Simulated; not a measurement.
## Hg chain started as a zigzag: one chain at several levels of theory

How many channels does the Hg chain started as a zigzag carry, and how sure is the answer?

Main program and level: unnamed code; DFT PBE, plane waves, PAW; relaxation of a chain's period, in the first sound run; inputs show where later runs differ.

### Step 1. Starting point

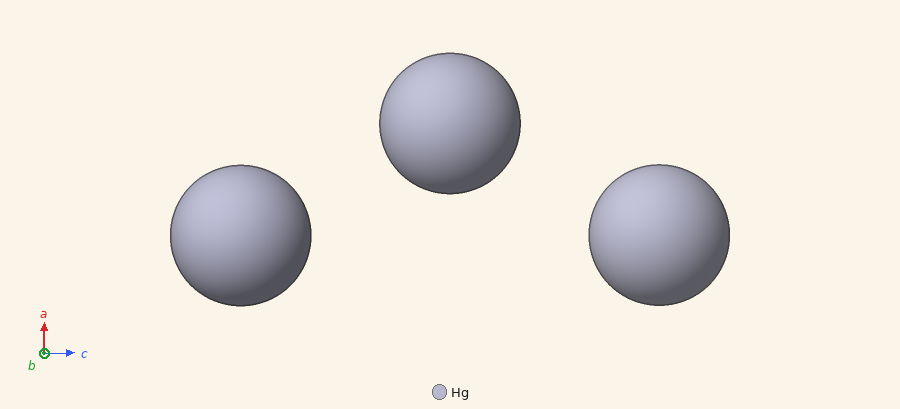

The starting structure, seen from the side, with the c axis across the page (mercury light grey). Some periodic images of atoms are drawn too.

The cell holds 2 atoms: 2 Hg. Its edges and angles: a = 9.000 Å, b = 7.500 Å, c = 4.429 Å, α = 90.0°, β = 90.0°, γ = 90.0°. Vacuum lies along a and b. The structure's axis is c.

### Step 2. The relaxed wire, level PBE, cutoff 420 eV

Band widths follow the bond lengths, so the chain is relaxed first. The atoms and the third cell vector are free; the box across stays fixed as vacuum. Moments are seeded so that a magnetic state can form if it lies lower. A Fermi-Dirac smearing is set since the result may be a metal. The pressure printed is a third of the stress's trace over the whole box, vacuum included; only the stress along the axis is relaxed.

The input, input.yaml:

```yaml
crystal:
  lattice:
    - [9.0, 0.0, 0.0]
    - [0.0, 7.5, 0.0]
    - [0.0, 0.0, 4.4288651258]
  atoms:
    - { symbol: Hg, position: [0.434586962, 0.5, 0.0], spin: 0.5 }
    - { symbol: Hg, position: [0.565413038, 0.5, 0.5], spin: 0.5 }
magnetization:
  spin_polarized: true
kpoints:
  mp_grid: { grid: [1, 1, 19] }
scf:
  occupations: { method: fermi_dirac, width: 0.05 }
hamiltonian:
  xc: pbe
relax:
  cell: { fix: [a, b, alpha, beta, gamma] }
  max_steps: 60
```

Started as:

```bash
$ dft run input.yaml --threads 4 --pin off --max-ram 8192MiB --backend cpu --events-out ev --progress --plain --runs-dir out
```

Numbers of over 12 decimals in the logs are rounded to 6 here.

What it wrote:

```text
Engine: dft, aarch64-unknown-linux-gnu
Pseudopotentials: kind: paw
Pseudopotential: Hg, paw, valence charge 20, recommended cutoff 420 eV (normal), Hg.paw
Functional definition: PBE
  parameter kappa = 0.804
  parameter beta = 0.066725
  exchange = pbe_x(kappa = kappa, mu = beta*pi^2/3)
  correlation = pbe_c(beta = beta)
Crystal: 2 atoms, lattice volume = 298.948 Å³
Basis set: ecut = 420 eV, 5869 PW (Γ), exchange–correlation on 128×108×60 points (8 copies of the dense FFT grid, shifted against one another)
Bands: 25, of which v1, the nominal top of the filled ones, is band 20 counted from 1 (19 counted from 0)
Symmetry: 8 space group operations
Space group: Pmma (ITA 51), of the structure as read, at distance tolerance 6.7e-5 Å
Magnetic group: BNS 51.289 (UNI 387), of the structure as read, at distance tolerance 6.7e-5 Å
k-points: 10 of 19
Non-local potential: Hg, projectors of the file, l = 0: 3, l = 1: 2, l = 2: 2, l = 3: 1
PAW form: soft (Blöchl's): semilocal exchange-correlation on the pseudo side does not see the compensation charge
PAW one-centre angular grid: Hg, 590 points (default); XC on 64 Gauss nodes
Initial density: superposition of atomic densities (neutral atoms: chi_scale 0, normalization atom)
Starting moments: Σ|m| = 1 μB on 2 of 2 sites
Initial wavefunctions: pseudopotential atomic-orbital guess
Functional: x = pbe(κ = 0.804, μ = 0.219515), c = pbe(β = 0.066725)
iter 1 solved again at ethr=4.87e-4 eV; its pass at ethr=3.10e-3 eV (dr2=1.95e-1 eV) is discarded
SCF iter   1: F=—  HF=-27625.337591 eV  |F-HF|=—  |Δ(HF+E_count)|=         —  Δρ=1.31e-2 (↑1.31e-2 ↓8.13e-3)  dr2=1.89e-1  dr2_m=2.95e-1  M=0.000 μB ∫|m|=0.062 μB  β_m=0.30  ethr=4.87e-4  ⟨swp⟩=1.0  Hψ=3074  notcnv=0
preconditioner: auto → Resta (q_TF=auto, 1.951 Å⁻¹)  ε∞=2.3  [insulator: Δε(μ)=1.435 eV  Ē_g=9.205 eV  σ=0.050 eV  W_gap=1.00  n_scr=38 (ndim 8)  ℏωp=10.5 eV  f_vac=0.736  D(μ)=0.00/eV (n_scr^D=0)  ε∞_Penn≈2.3  vacuum switching on, ρ_ref=6.1e-3 e/Å³]
spin=Collinear: Resta preconditioning applied to the charge; magnetization (m = ρ↑ − ρ↓) channel mixes plain (no charge-response kernel on spin).
SCF iter   2: F=—  HF=-27625.332595 eV  |F-HF|=—  |Δ(HF+E_count)|=   5.00e-3  Δρ=8.56e-3 (↑8.56e-3 ↓6.55e-3)  dr2=5.68e-2  dr2_m=1.50e-1  M=0.000 μB ∫|m|=0.043 μB  β_m=0.30  ethr=4.72e-4  ⟨swp⟩=2.5  Hψ=711  notcnv=0
SCF iter   3: F=—  HF=-27625.335108 eV  |F-HF|=—  |Δ(HF+E_count)|=   2.51e-3  Δρ=5.54e-3 (↑5.06e-3 ↓5.54e-3)  dr2=6.30e-3  dr2_m=7.55e-2  M=0.000 μB ∫|m|=0.033 μB  β_m=0.30  ethr=1.42e-4  ⟨swp⟩=2.5  Hψ=907  notcnv=0
SCF iter   4: F=—  HF=-27625.342328 eV  |F-HF|=—  |Δ(HF+E_count)|=   7.22e-3  Δρ=3.75e-3 (↑3.75e-3 ↓3.72e-3)  dr2=1.27e-4  dr2_m=3.82e-2  M=0.000 μB ∫|m|=0.024 μB  β_m=0.30  ethr=1.57e-5  ⟨swp⟩=2.0  Hψ=987  notcnv=0  defer=4
SCF iter   5: F=—  HF=-27625.346624 eV  |F-HF|=—  |Δ(HF+E_count)|=   4.30e-3  Δρ=2.67e-3 (↑2.67e-3 ↓2.66e-3)  dr2=6.35e-5  dr2_m=1.94e-2  M=0.000 μB ∫|m|=0.018 μB  β_m=0.30  ethr=3.17e-7  ⟨swp⟩=2.0  Hψ=736  notcnv=0  defer=4
SCF iter   6: F=—  HF=-27625.348780 eV  |F-HF|=—  |Δ(HF+E_count)|=   2.16e-3  Δρ=1.90e-3 (↑1.90e-3 ↓1.89e-3)  dr2=1.47e-6  dr2_m=9.84e-3  M=0.000 μB ∫|m|=0.013 μB  β_m=0.30  ethr=1.59e-7  ⟨swp⟩=2.8  Hψ=1000  notcnv=0  defer=4
SCF iter   7: F=—  HF=-27625.349862 eV  |F-HF|=—  |Δ(HF+E_count)|=   1.08e-3  Δρ=1.35e-3 (↑1.35e-3 ↓1.35e-3)  dr2=3.75e-7  dr2_m=5.00e-3  M=0.000 μB ∫|m|=0.010 μB  β_m=0.30  ethr=3.67e-9  ⟨swp⟩=3.0  Hψ=1117  notcnv=0  defer=4
Mixer restart at iter 7: flushing history
spin-set hold released at iteration 7 (site moments contracting): the magnetisation degrees of freedom join the quasi-Newton model from the next iteration; the mixer history was flushed
SCF iter   8: F=—  HF=-27625.350407 eV  |F-HF|=—  |Δ(HF+E_count)|=   5.46e-4  Δρ=9.64e-4 (↑9.64e-4 ↓9.64e-4)  dr2=1.83e-7  dr2_m=2.55e-3  M=0.000 μB ∫|m|=0.007 μB  β_m=0.65  ethr=9.37e-10  ⟨swp⟩=3.0  Hψ=1136  notcnv=0  defer=4
SCF iter   9: F=—  HF=-27625.350968 eV  |F-HF|=—  |Δ(HF+E_count)|=   5.60e-4  Δρ=9.99e-6 (↑9.14e-6 ↓9.99e-6)  dr2=9.46e-9  dr2_m=2.49e-7  M=-0.000 μB ∫|m|=0.000 μB  β_m=0.82  ethr=4.58e-10  ⟨swp⟩=4.2  Hψ=1352  notcnv=0  defer=4
SCF iter  10: F=—  HF=-27625.350972 eV  |F-HF|=—  |Δ(HF+E_count)|=   4.25e-6  Δρ=3.17e-6 (↑3.17e-6 ↓2.53e-6)  dr2=2.85e-9  dr2_m=2.19e-8  M=-0.000 μB ∫|m|=0.000 μB  β_m=0.91  ethr=2.36e-11  ⟨swp⟩=4.5  Hψ=1613  notcnv=0
SCF iter  11: F=—  HF=-27625.350972 eV  |F-HF|=—  |Δ(HF+E_count)|=   4.38e-8  Δρ=7.20e-7 (↑5.46e-7 ↓7.20e-7)  dr2=4.86e-9  dr2_m=4.43e-11  M=-0.000 μB ∫|m|=0.000 μB  β_m=0.73  ethr=7.14e-12  ⟨swp⟩=3.5  Hψ=1424  notcnv=0
SCF iter  12: F=-27625.350972 eV  HF=-27625.350972 eV  |F-HF|=2.55e-11  |Δ(HF+E_count)|=   1.56e-9  Δρ=5.27e-8 (↑5.07e-8 ↓5.27e-8)  dr2=6.36e-12  dr2_m=6.48e-12  M=0.000 μB ∫|m|=0.000 μB  ethr=7.14e-12  ⟨swp⟩=3.0  Hψ=1219  notcnv=0
WARN: the starting moments were not kept: the SCF closed with an absolute magnetisation of 2.4e-6 μB, where they sum to 1 μB in size (2 sites). That is at most 0.1 of that sum. Measured as dr2_m measures the in/out step, that magnetisation stands 3.3e-13 eV from none, at or under the dr2_threshold of 1.0e-7 eV: it is no larger than a step whose dr2_m would equal this threshold. The system may hold no moment; this SCF [...]
SCF 1 converged in 12 iterations: F = -27625.350972 eV  dr2 = 6.36e-12
  greatest PAW one-centre occupation: 1.000 electrons in one spin orbital (limit 2), on the Hg atom at site 1 (counted from 0), in its partial waves of l = 0
relax step   1: F+E_penalty+E_count = -27625.35097182 eV  Δ(F+E_penalty+E_count) = +0.000e0 eV  max|allowed force component| = 2.700e0 eV/Å  Δτ_max = 0.0000 Å  P = +2.704 GPa  Ω = 298.948 Å³  fix = [a, b, alpha, beta, gamma]  reactions: a +1.783, b -0.099 GPa  (12 SCF iters, dr2 threshold 1.00e-7 eV, accepted)
Crystal: 2 atoms, lattice volume = 305.789 Å³
Basis set: ecut = 420 eV, 5981 PW (Γ), exchange–correlation on 128×108×60 points (8 copies of the dense FFT grid, shifted against one another)
Initial density: handed on by an earlier stage of this run
Starting moments: Σ|m| = 1 μB on 2 of 2 sites; this step starts from the density that it was given
Initial wavefunctions: those handed on with the density
iter 1 solved again at ethr=1.08e-4 eV; its pass at ethr=3.10e-3 eV (dr2=4.34e-2 eV) is discarded
SCF iter   1: F=—  HF=-27626.223364 eV  |F-HF|=—  |Δ(HF+E_count)|=         —  Δρ=3.89e-3 (↑3.89e-3 ↓3.35e-3)  dr2=4.43e-2  dr2_m=2.98e-2  M=0.000 μB ∫|m|=0.054 μB  β_m=0.30  ethr=1.08e-4  ⟨swp⟩=2.0  Hψ=2862  notcnv=0
[...]
relax step   9: F+E_penalty+E_count = -27626.64849460 eV  Δ(F+E_penalty+E_count) = -2.780e-3 eV  max|allowed force component| = 2.944e-2 eV/Å  Δτ_max = 0.0960 Å  P = -0.028 GPa  Ω = 273.710 Å³  energy of the carried Pulay correction = +1.497e-3 eV  fix = [a, b, alpha, beta, gamma]  reactions: a +0.129, b -0.125 GPa  (7 SCF iters, dr2 threshold 1.48e-8 eV, accepted)
relax step  10: F+E_penalty+E_count = -27626.65202257 eV  Δ(F+E_penalty+E_count) = -3.528e-3 eV  max|allowed force component| = 3.606e-2 eV/Å  Δτ_max = 0.0817 Å  P = -0.023 GPa  Ω = 259.303 Å³  energy of the carried Pulay correction = +2.412e-3 eV  fix = [a, b, alpha, beta, gamma]  reactions: a +0.148, b -0.130 GPa  (8 SCF iters, dr2 threshold 5.42e-8 eV, accepted)
relax step  11: F+E_penalty+E_count = -27626.65540799 eV  Δ(F+E_penalty+E_count) = -3.385e-3 eV  max|allowed force component| = 3.716e-2 eV/Å  Δτ_max = 0.0461 Å  P = +0.003 GPa  Ω = 245.047 Å³  energy of the carried Pulay correction = +3.365e-3 eV  fix = [a, b, alpha, beta, gamma]  reactions: a +0.179, b -0.135 GPa  (8 SCF iters, dr2 threshold 8.13e-8 eV, accepted)
relax step  12: F+E_penalty+E_count = -27626.66065325 eV  Δ(F+E_penalty+E_count) = -5.245e-3 eV  max|allowed force component| = 2.187e-2 eV/Å  Δτ_max = 0.0882 Å  P = +0.016 GPa  Ω = 245.766 Å³  energy of the carried Pulay correction = +3.316e-3 eV  fix = [a, b, alpha, beta, gamma]  reactions: a +0.208, b -0.133 GPa  (8 SCF iters, dr2 threshold 8.63e-8 eV, accepted)
relax step  13: F+E_penalty+E_count = -27626.66200651 eV  Δ(F+E_penalty+E_count) = -1.353e-3 eV  max|allowed force component| = 7.684e-3 eV/Å  Δτ_max = 0.0406 Å  P = +0.032 GPa  Ω = 245.102 Å³  energy of the carried Pulay correction = +3.362e-3 eV  fix = [a, b, alpha, beta, gamma]  reactions: a +0.236, b -0.132 GPa  (8 SCF iters, dr2 threshold 2.99e-8 eV, accepted)
relax step  14: F+E_penalty+E_count = -27626.66215260 eV  Δ(F+E_penalty+E_count) = -1.461e-4 eV  max|allowed force component| = 2.513e-3 eV/Å  Δτ_max = 0.0223 Å  P = +0.042 GPa  Ω = 244.839 Å³  energy of the carried Pulay correction = +3.380e-3 eV  fix = [a, b, alpha, beta, gamma]  reactions: a +0.255, b -0.132 GPa  (8 SCF iters, accepted)
Basis set: ecut = 420 eV, 4783 PW (Γ), exchange–correlation on 128×108×50 points (8 copies of the dense FFT grid, shifted against one another)
Initial wavefunctions: pseudopotential atomic-orbital guess (no wavefunctions were taken with the density)
iter 1 solved again at ethr=4.19e-8 eV; its pass at ethr=3.10e-3 eV (dr2=1.68e-5 eV) is discarded
SCF iter   1: F=—  HF=-27626.660227 eV  |F-HF|=—  |Δ(HF+E_count)|=         —  Δρ=8.79e-5 (↑8.79e-5 ↓8.79e-5)  dr2=1.02e-5  dr2_m=4.98e-14  M=0.000 μB ∫|m|=0.000 μB  β_m=0.30  ethr=4.19e-8  ⟨swp⟩=4.0  Hψ=3540  notcnv=0
preconditioner: auto → Resta (q_TF=auto, 2.017 Å⁻¹)  ε∞=2.8  [insulator: Δε(μ)=2.997 eV  Ē_g=8.751 eV  σ=0.050 eV  W_gap=1.00  n_scr=30 (ndim 8)  ℏωp=11.6 eV  f_vac=0.651  D(μ)=0.00/eV (n_scr^D=0)  ε∞_Penn≈2.8  vacuum switching on, ρ_ref=5.6e-3 e/Å³]
spin=Collinear: Resta preconditioning applied to the charge; magnetization (m = ρ↑ − ρ↓) channel mixes plain (no charge-response kernel on spin).
SCF iter   2: F=—  HF=-27626.660237 eV  |F-HF|=—  |Δ(HF+E_count)|=   1.03e-5  Δρ=6.08e-5 (↑6.08e-5 ↓6.08e-5)  dr2=4.44e-6  dr2_m=3.89e-14  M=0.000 μB ∫|m|=0.000 μB  β_m=0.57  ethr=2.54e-8  ⟨swp⟩=1.0  Hψ=500  notcnv=0
SCF iter   3: F=—  HF=-27626.660230 eV  |F-HF|=—  |Δ(HF+E_count)|=   6.68e-6  Δρ=8.63e-6 (↑8.63e-6 ↓8.63e-6)  dr2=8.42e-8  dr2_m=3.77e-14  M=0.000 μB ∫|m|=0.000 μB  β_m=0.63  ethr=1.11e-8  ⟨swp⟩=2.0  Hψ=740  notcnv=0
SCF iter   4: F=—  HF=-27626.660112 eV  |F-HF|=—  |Δ(HF+E_count)|=   1.18e-4  Δρ=8.23e-7 (↑8.23e-7 ↓8.23e-7)  dr2=2.69e-9  dr2_m=5.52e-15  M=0.000 μB ∫|m|=0.000 μB  β_m=0.81  ethr=2.10e-10  ⟨swp⟩=2.0  Hψ=740  notcnv=0
SCF iter   5: F=—  HF=-27626.660112 eV  |F-HF|=—  |Δ(HF+E_count)|=   2.38e-9  Δρ=1.46e-7 (↑1.46e-7 ↓1.46e-7)  dr2=2.08e-10  dr2_m=5.76e-15  M=0.000 μB ∫|m|=0.000 μB  β_m=0.75  ethr=6.73e-12  ⟨swp⟩=2.1  Hψ=760  notcnv=0
SCF iter   6: F=-27626.660112 eV  HF=-27626.660112 eV  |F-HF|=7.28e-12  |Δ(HF+E_count)|=   2.66e-9  Δρ=3.45e-8 (↑3.45e-8 ↓3.45e-8)  dr2=1.88e-11  dr2_m=6.64e-16  M=0.000 μB ∫|m|=0.000 μB  ethr=1.00e-12  ⟨swp⟩=6.2  Hψ=2159  notcnv=0
the starting moments were not kept: the SCF closed with an absolute magnetisation of 5.1e-9 μB, where they sum to 1 μB in size (2 sites). That is at most 0.1 of that sum. Measured as dr2_m measures the in/out step, that magnetisation stands 1.6e-18 eV from none, at or under the dr2_threshold of 2.0e-11 eV: it is no larger than a step whose dr2_m would equal this threshold.
SCF 15 converged in 6 iterations: F = -27626.660112 eV  dr2 = 1.88e-11
relax step  15: F+E_penalty+E_count = -27626.66011213 eV  Δ(F+E_penalty+E_count) = +2.040e-3 eV  max|allowed force component| = 2.575e-3 eV/Å  Δτ_max = 0.0000 Å  P = +0.038 GPa  Ω = 244.839 Å³  fix = [a, b, alpha, beta, gamma]  reactions: a +0.253, b -0.134 GPa  stress off target by 6.07e-3 GPa on what of the cell is left free  SCF on the basis re-selected at this cell (its energy is not comparable with the rows above)  (6 SCF iters)
basis re-selected at this cell: Δ(F+E_penalty+E_count) = +2.040e-3 eV, ΔP = -0.004 GPa vs the last step (what re-selecting the basis moved, of the pressure what is left beyond the Pulay correction that the steps carried, after the strain that the cell walked since its last selection, with what the two solves' SCF thresholds leave and, on support functions, any second-order correction that the steps lacked; it is no measure of the basis error at this ecutwfc). The dense FFT grid was sized anew with the basis: this SCF ran on 64×54×25 points, the steps before it on 64×54×30, so part of this shift can come from that change (see relax.cell in the input reference). [rest of the remark cut]
SCF converged after 6 iterations
Magnetization: 0.0000 μB (20.0000 up, 20.0000 down)
Absolute magnetization: 0.0000 μB (∫|ρ↑−ρ↓|, with the PAW one-centre terms)
Spin contamination: 0.0000 ħ² per cell (⟨S²⟩ above its minimum at these occupations)
Per-site moments (μB) at R_I (Å): [(-4.0946037630443374e-12, 1.459574), (-4.094610103188236e-12, 1.459574)]
Free energy (F): -27626.660112 eV
Harris-Foulkes:  -27626.660112 eV  (|F-HF|=7.28e-12)
Internal energy: -27626.660112 eV  (E = F + TS)
E sigma→0 (E₀):  -27626.660112 eV
Fermi energy:    -0.477122 eV
--- Per-component energies (eV) ---
  E_band       = -1353.006874
  E_kinetic    = 1211.016501
  E_local      = -11371.991836  (includes V_loc(G=0)·N_el)
  E_nonlocal   = 146.148210
  E_hartree    = 5038.372985
  E_xc         = -439.728058
  E_vxc        = -522.429495  (∫ρ·V_xc dr)
  E_paw        = -19893.023721  (= ΣΔE_a)
  E_vpaw       = -892.498339  (= ΣTr[D̂ρ^β])
  E_aug_tail   = 0.001853  (compensation charges beyond the density's cutoff)
  E_ewald      = -2317.456046
  E_smearing   = -0.000000  (= −TS)
  E_closure    = -0.000000  (closes the sum)
  Σ components = -27626.660112   (vs F -27626.660112, Δ=0.00e0)
--- Forces (eV/Å), atoms counted from 1 ---
  atom   1  Hg    -0.00257534     0.00000000     0.00000000
  atom   2  Hg     0.00257534     0.00000000     0.00000000
  max |Σ_I F_I| component: 0.00e0 eV/Å
--- Stress (GPa, compression-positive) ---
        0.253031       0.000000       0.000000
        0.000000      -0.133835       0.000000
        0.000000       0.000000      -0.006068
  P = ⅓ Tr σ = 0.0377 GPa (0.377 kbar)
--- Relaxed structure (14 steps of the walk, 14 accepted, 1 SCFs on fresh bases) ---
  F+E_penalty+E_count = -27626.66011213 eV   max|allowed force component| = 2.575e-3 eV/Å   (the final SCF, on the basis selected at the relaxed cell)
  cell:  # Å, volume = 244.8391 Å³
    - [9.0, 0.0, 0.0]
    - [0.0, 7.5, 0.0]
    - [0.0, 0.0, 3.627246]
  atoms:
    - { symbol: Hg, position: [0.331210, 0.5, 0.0] }
    - { symbol: Hg, position: [0.668790, 0.5, 0.5] }
```

The job ended after 30 s (4 threads of Arm Neoverse V2, shared host; peak memory 0.58 GiB).

The steps of the relaxation:

```csv
step,energy less that of the first step (eV),largest force component (eV/Å),pressure (GPa),volume (Å³)
1,0.0000,2.7004,2.70,298.95
2,-0.8763,1.1517,1.00,305.79
3,-1.1594,0.4972,0.40,302.45
4,-1.2684,0.1476,0.11,297.53
5,-1.2931,0.0037,-0.01,292.84
6,-1.2934,0.0004,-0.01,292.19
7,-1.2940,0.0092,-0.02,289.82
8,-1.2947,0.0154,-0.02,286.62
9,-1.2975,0.0294,-0.03,273.71
10,-1.3011,0.0361,-0.02,259.30
11,-1.3044,0.0372,0.00,245.05
12,-1.3097,0.0219,0.02,245.77
13,-1.3110,0.0077,0.03,245.10
14,-1.3112,0.0025,0.04,244.84
15*,-1.3091,0.0026,0.04,244.84
```

Relaxation steps marked * repeat the geometry before them on a plane-wave basis chosen anew for their cell, so energy and pressure can jump there.

Forces are held to the 8 operations that the run works with; a distortion that breaks them can't arise in this run.

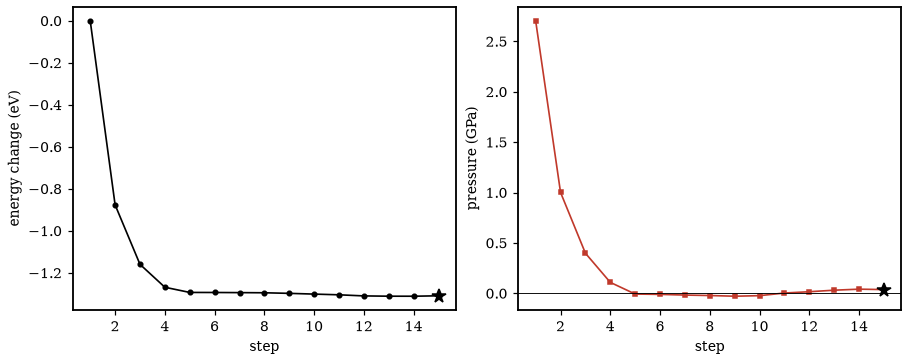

Energy and pressure along the relaxation. Stars mark steps on a basis chosen anew.

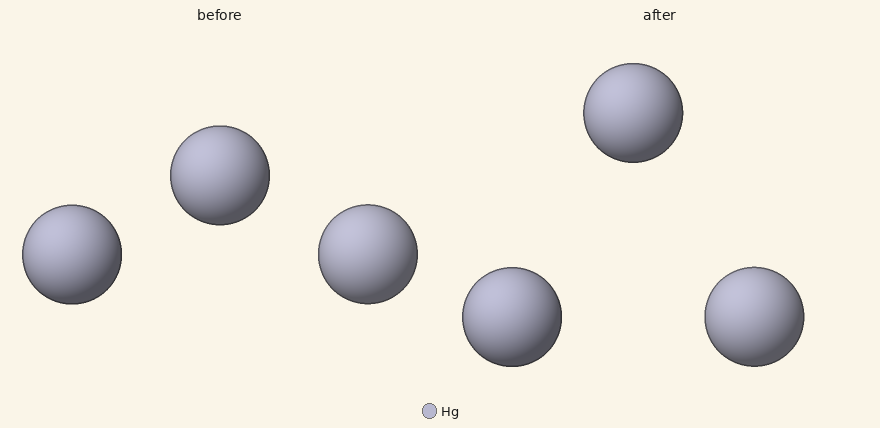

Before and after, at one scale.

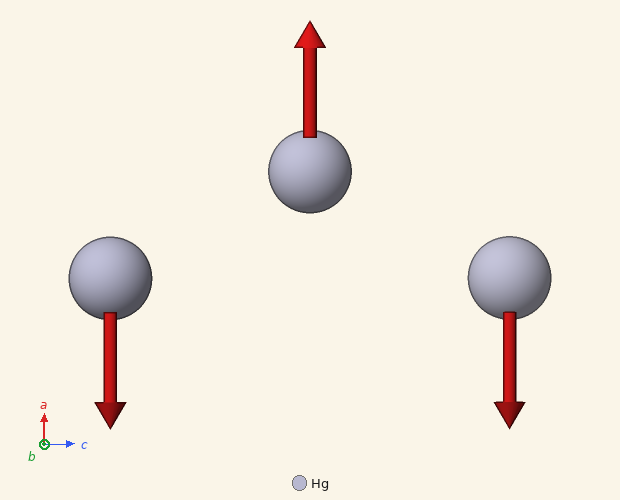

Displacements in the relaxation, exaggerated, measured against the changing cell; the longest in the cell stands for 0.93 Å. Some periodic images of atoms are drawn too.

```csv
cell as run,before,after,change
c (Å),4.429,3.627,-18.1 %
```

The atoms that moved most (Å, along periodic axes as changes of fractional coordinates times the final cell, across vacuum about the mean position):

```csv
atom,dx,dy,dz,length
Hg1,-0.930,0.000,0.000,0.930
Hg2,0.930,0.000,0.000,0.930
```

The relaxed structure:

```xyz
2
Lattice="9.0000 0.0000 0.0000 0.0000 7.5000 0.0000 0.0000 0.0000 3.6272" Properties=species:S:1:pos:R:3
Hg    2.9809    3.7500    0.0000
Hg    6.0191    3.7500    1.8136
```

This step gave:

```yaml
cell_length_along_the_wire: 3.627 Å
```

The cell's length comes to 3.627 Å with no moment. That is -18 % against the start, more than a small adjustment.

[end of part 1 of 3]

[Logs are printed without paths, hosts, clocks, repeated set-up lines and the standing remarks that a program may print on its own settings, such as how far it seeks lower states.]

[Hosts, paths, dates, database ids (printed as entryN), source tags and the programs' standing remarks are cut or masked in the printed files.]
